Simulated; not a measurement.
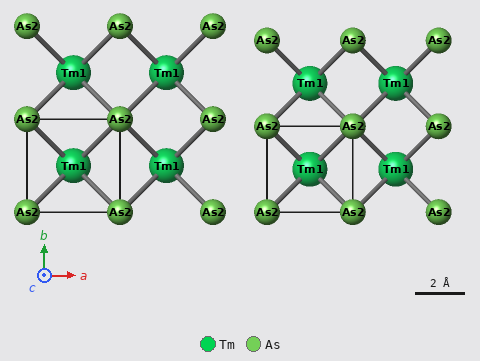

Two geometries of crystalline TmAs (a generated structure, set up in Pm-3m) (coarse preliminary run), drawn at one scale. One is the start of a relaxation, the other its converged end. A ball-and-stick model of the cell of the calculation, repeated 2 × 2 × 1 with one cell outlined, seen along the c axis.

Theory: DFT PBE, scalar-relativistic, plane waves, PAW; 4f electrons in the core of a trivalent norm-conserving potential. Settings: plane-wave cutoff 690 eV; k-point mesh 4 × 4 × 4; occupations gaussian; smearing width 0.1 eV; no spin polarisation; cell and atoms relaxed; force threshold 0.04 eV/Å; at most 70 steps.

Which of the two is the end point?

Answer. The right one is the relaxed one. The energy falls by 278 meV per atom in 4 accepted moves (5 points after the start). All forces vanish by symmetry, so only the cell relaxes. The pressure goes from −12.08 to −0.22 GPa. At 1 point the geometry stayed and the basis and grid were re-selected for the new cell (energy shift of 2.4 meV per atom at most each time). No atom moves by more than 0.005 Å relative to the cell. The drawn cell changes as follows: a = b = c 3.807 → 3.514 Å (−7.7 %); the volume changes by −21.4 %. Among the contacts that change: Tm1–Tm1 3.807 → 3.514 Å, Tm1–As2 3.297 → 3.043 Å. The space group stays Pm-3m (No. 221). Cost: 19 s on 1 thread of Intel(R) Xeon(R) Processor @ 2.50GHz (Skylake/Cascade Lake), on a shared host, peak memory 0.35 GiB.

Limits of the set-up: the k-point mesh may be coarse for a cell with partly filled bands.
